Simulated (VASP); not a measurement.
**Run report: NaCl, band-structure calculation**

The run: band-structure calculation of NaCl (Fm-3m, 2 atoms in the cell). Method and program: DFT, PBE, plane waves, PAW (VASP 6.6.1).

The structure was built on a prototype by a generator. The geometry comes from this level: r2SCAN (a point of a series of strains).

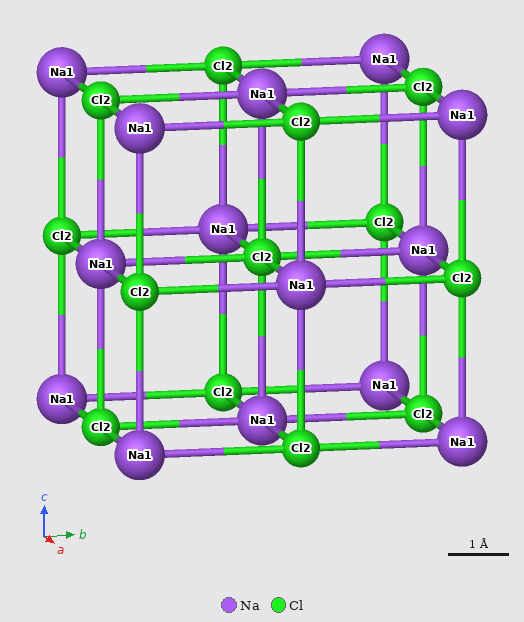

Fig. 1: The structure (ball-and-stick view of the cell 4 times as large as that of the calculation, set on its symmetry axes, seen slightly off an axis; atoms are numbered from 1 in the order of the input). An atom can appear more than once, as a periodic image. Near neighbours in the periodic cell (some may lie outside the picture): Na has 6 Cl at 2.80 Å; Cl has 6 Na at 2.80 Å.

Results in brief

| quantity | value |
| --- | --- |
| outcome | converged |
| space group (tolerance 0.01 Å) | Fm-3m (225) |
| electrons treated | 14 |
| free energy | −6.7694 eV |
| Fermi energy | −0.150 eV |
| band gap | 5.18 eV |
| pressure | 1.24 GPa |
| largest force (length of the vector) | under 0.001 eV/Å |
| hardware | 1 CPU thread, shared host |
| wall time | 20 s |
| peak memory | 0.17 GiB |

INCAR
```
ENCUT = 520.000000
SIGMA = 0.020000
EDIFF = 1.00e-07
GGA = PE
PREC = Accurate
IBRION = -1
ISIF = 2
ISMEAR = -1
NBANDS = 14
NELM = 120
NSW = 0
LASPH = .TRUE.
LCHARG = .TRUE.
LELF = .TRUE.
LWAVE = .FALSE.
LREAL = .FALSE.
```

KPOINTS
```
KPOINTS created by Atomic Simulation Environment
0
Gamma
8 8 8
0 0 0
```

KPOINTS_OPT
```
special points
6
Reciprocal
0.0000000000 0.0000000000 0.0000000000 1
0.5000000000 0.0000000000 0.5000000000 1
0.6250000000 0.2500000000 0.6250000000 1
0.3750000000 0.3750000000 0.7500000000 1
0.5000000000 0.5000000000 0.5000000000 1
0.5000000000 0.2500000000 0.7500000000 1
```

POSCAR
```
Na Cl
 1.0000000000000000
     0.0000000000000000    2.8026988253748137    2.8026988253748137
     2.8026988253748137    0.0000000000000000    2.8026988253748137
     2.8026988253748137    2.8026988253748137   -0.0000000000000000
 Na  Cl
   1   1
Cartesian
 -0.0000000000000000 -0.0000000000000000 -0.0000000000000000
  2.8026988253748137  2.8026988253748137  2.8026988253748137
```

Run as:
```bash
mpirun -np 1 vasp_std
```

OSZICAR
```
N       E                     dE             d eps       ncg     rms          rms(c)
DAV:   1     0.101851864118E+03    0.10185E+03   -0.70565E+03   812   0.989E+02
DAV:   2     0.130579144098E+01   -0.10055E+03   -0.92411E+02   924   0.280E+02
DAV:   3    -0.683239555607E+01   -0.81382E+01   -0.80917E+01  1028   0.726E+01
DAV:   4    -0.696136137135E+01   -0.12897E+00   -0.12891E+00   980   0.985E+00
DAV:   5    -0.696413746766E+01   -0.27761E-02   -0.27759E-02  1022   0.147E+00    0.216E+00
DAV:   6    -0.677535997863E+01    0.18878E+00   -0.31134E-01   998   0.327E+00    0.161E+00
DAV:   7    -0.676388568237E+01    0.11474E-01   -0.81011E-02  1072   0.165E+00    0.110E+00
DAV:   8    -0.676944362091E+01   -0.55579E-02   -0.97837E-03   920   0.856E-01    0.304E-01
DAV:   9    -0.676932160493E+01    0.12202E-03   -0.21933E-04   998   0.115E-01    0.162E-01
DAV:  10    -0.676943243353E+01   -0.11083E-03   -0.30751E-04   932   0.140E-01    0.661E-02
DAV:  11    -0.676942181567E+01    0.10618E-04   -0.19450E-05  1034   0.417E-02    0.143E-02
DAV:  12    -0.676942193549E+01   -0.11981E-06   -0.22429E-06   932   0.142E-02    0.140E-03
DAV:  13    -0.676942246145E+01   -0.52597E-06   -0.27916E-07   980   0.354E-03    0.351E-03
DAV:  14    -0.676942225525E+01    0.20620E-06   -0.48856E-08   712   0.126E-03    0.348E-04
DAV:  15    -0.676942225881E+01   -0.35548E-08   -0.32984E-09   562   0.570E-04
   1 F= -.67694223E+01 E0= -.67694223E+01  d E =-.552797E-12
       N       E                     dE             ncg
DAV:   1     0.671516007460E+03   -0.30003E+04      168
DAV:   2     0.103716465235E+03   -0.56780E+03      198
DAV:   3     0.541873977563E+02   -0.49529E+02      204
DAV:   4     0.534010515091E+02   -0.78635E+00      210
DAV:   5     0.533838722647E+02   -0.17179E-01      198
DAV:   6     0.533833102995E+02   -0.56197E-03      204
DAV:   7     0.533832875417E+02   -0.22758E-04      218
DAV:   8     0.533832867126E+02   -0.82907E-06      216
DAV:   9     0.533832866832E+02   -0.29361E-07      160
```

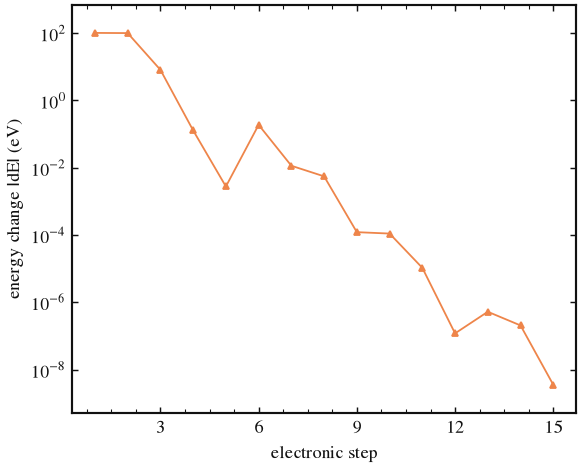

Fig. 2: Convergence of the self-consistent field: energy change |dE| against the electronic step. It takes 15 electronic steps. The density is held fixed in the first few steps, and dE rises again when its update begins.

Parts of OUTCAR
```
k-points           NKPTS =     29   k-points in BZ     NKDIM =     29   number of bands    NBANDS=     14

   NELECT =      14.0000    total number of electrons

   dimension x,y,z NGX =    30 NGY =   30 NGZ =   30
   dimension x,y,z NGXF=    60 NGYF=   60 NGZF=   60

  energy-cutoff  :      520.00
  volume of cell :       44.03
      direct lattice vectors                 reciprocal lattice vectors
     0.000000000  2.802698825  2.802698825    -0.178399475  0.178399475  0.178399475
     2.802698825  0.000000000  2.802698825     0.178399475 -0.178399475  0.178399475
     2.802698825  2.802698825  0.000000000     0.178399475  0.178399475 -0.178399475

 k-points in reciprocal lattice and weights: KPOINTS created by Atomic Simulation Env
   0.00000000  0.00000000  0.00000000       0.002
   0.12500000  0.00000000  0.00000000       0.016
   0.25000000  0.00000000  0.00000000       0.016
   0.37500000  0.00000000  0.00000000       0.016
   0.50000000  0.00000000  0.00000000       0.008
   0.12500000  0.12500000  0.00000000       0.012
   0.25000000  0.12500000  0.00000000       0.047
   0.37500000  0.12500000  0.00000000       0.047
   0.50000000  0.12500000  0.00000000       0.047
  -0.37500000  0.12500000  0.00000000       0.047
  -0.25000000  0.12500000  0.00000000       0.047
  -0.12500000  0.12500000  0.00000000       0.023
   0.25000000  0.25000000  0.00000000       0.012
   0.37500000  0.25000000  0.00000000       0.047
   0.50000000  0.25000000  0.00000000       0.047
  -0.37500000  0.25000000  0.00000000       0.047
  -0.25000000  0.25000000  0.00000000       0.023
   0.37500000  0.37500000  0.00000000       0.012
   0.50000000  0.37500000  0.00000000       0.047
  -0.37500000  0.37500000  0.00000000       0.023
   0.50000000  0.50000000  0.00000000       0.006
   0.37500000  0.25000000  0.12500000       0.047
   0.50000000  0.25000000  0.12500000       0.094
  -0.37500000  0.25000000  0.12500000       0.047
   0.50000000  0.37500000  0.12500000       0.047
  -0.37500000  0.37500000  0.12500000       0.094
  -0.25000000  0.37500000  0.12500000       0.047
  -0.37500000  0.50000000  0.12500000       0.023
  -0.25000000  0.50000000  0.25000000       0.012

 E-fermi :  -0.1499

 k-point     1 :       0.0000    0.0000    0.0000
  band No.  band energies     occupation
      1     -21.4066      2.00000
      2     -21.4066      2.00000
      3     -21.4066      2.00000
      4     -13.3247      2.00000
      5      -0.6238      2.00000
      6      -0.6238      2.00000
      7      -0.6238      2.00000
      8       4.5560      0.00000
      9      10.5156      0.00000
     10      10.5156      0.00000
     11      10.5156      0.00000
     12      12.7003      0.00000
     13      12.7003      0.00000
     14      14.3386      0.00000

 k-point     2 :       0.1250    0.0000    0.0000
  band No.  band energies     occupation
      1     -21.4114      2.00000
      2     -21.4070      2.00000
      3     -21.4070      2.00000
      4     -13.2751      2.00000
      5      -1.0025      2.00000
      6      -0.6660      2.00000
      7      -0.6660      2.00000
      8       5.0592      0.00000
      9       9.9771      0.00000
     10      10.7125      0.00000
     11      10.7125      0.00000
     12      12.4452      0.00000
     13      12.4452      0.00000
     14      15.2740      0.00000

 k-point     3 :       0.2500    0.0000    0.0000
  band No.  band energies     occupation
      1     -21.4227      2.00000
      2     -21.4078      2.00000
      3     -21.4078      2.00000
      4     -13.1520      2.00000
      5      -1.7508      2.00000
      6      -0.7648      2.00000
      7      -0.7648      2.00000
      8       6.0367      0.00000
      9       9.4367      0.00000
     10      10.8127      0.00000
     11      10.8127      0.00000
     12      12.6675      0.00000
     13      12.6675      0.00000
     14      15.1416      0.00000

 k-point     4 :       0.3750    0.0000    0.0000
  band No.  band energies     occupation
      1     -21.4339      2.00000
      2     -21.4086      2.00000
      3     -21.4086      2.00000
      4     -13.0235      2.00000
      5      -2.3698      2.00000
      6      -0.8594      2.00000
      7      -0.8594      2.00000
      8       6.5971      0.00000
      9       9.7337      0.00000
     10      10.5314      0.00000
     11      10.5314      0.00000
     12      14.0353      0.00000
     13      14.0353      0.00000
     14      14.6120      0.00000

 k-point     5 :       0.5000    0.0000    0.0000
  band No.  band energies     occupation
      1     -21.4385      2.00000
      2     -21.4089      2.00000
      3     -21.4089      2.00000
      4     -12.9686      2.00000
      5      -2.6029      2.00000
      6      -0.8974      2.00000
      7      -0.8974      2.00000
      8       6.6833      0.00000
      9      10.1532      0.00000
     10      10.3944      0.00000
     11      10.3944      0.00000
     12      14.4865      0.00000
     13      15.6229      0.00000
     14      15.6229      0.00000

 [... the levels of 23 k-points are left out ...]

 k-point    29 :      -0.2500    0.5000    0.2500
  band No.  band energies     occupation
      1     -21.4219      2.00000
      2     -21.4218      2.00000
      3     -21.4177      2.00000
      4     -12.9017      2.00000
      5      -1.8446      2.00000
      6      -1.8446      2.00000
      7      -1.4002      2.00000
      8       8.2805      0.00000
      9       9.1297      0.00000
     10       9.1297      0.00000
     11      10.8287      0.00000
     12      15.2292      0.00000
     13      15.2292      0.00000
     14      15.7932      0.00000

  Total        0.3405380      0.3405380      0.3405380     -0.0000000     -0.0000000      0.0000000
  in kB       12.3913012     12.3913012     12.3913012     -0.0000000     -0.0000000      0.0000000
  external PRESSURE =      12.3913012 kB  Pullay stress =       0.0000000 kB

 POSITION                                       TOTAL-FORCE (eV/Angst)
 -----------------------------------------------------------------------------------
      0.00000      0.00000      0.00000         0.000000      0.000000      0.000000
      2.80270      2.80270      2.80270        -0.000000     -0.000000     -0.000000
 -----------------------------------------------------------------------------------
    total drift:                               -0.000000      0.000000      0.000000

  FREE ENERGIE OF THE ION-ELECTRON SYSTEM (eV)
  ---------------------------------------------------
  free  energy   TOTEN  =        -6.7694222588 eV

  energy  without entropy=       -6.7694222588  energy(sigma->0) =       -6.76942226
```

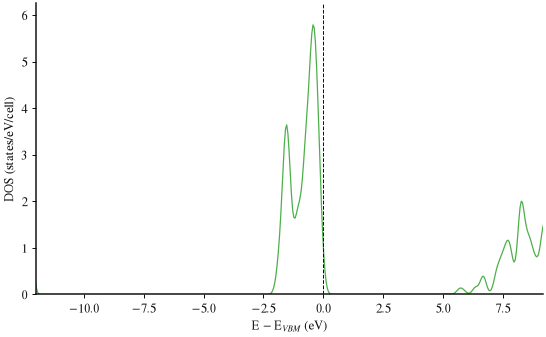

Fig. 3: Density of states (the curve is built from the levels of the k mesh with Gaussians 0.3 eV wide, which also blur the band edges), with energies from the valence-band top. There is a gap of 5.18 eV on the k-point mesh. Small ripples come from the finite k-point mesh.

Hardware: one MPI rank of Intel Xeon Platinum 8488C. The machine was shared with other jobs.
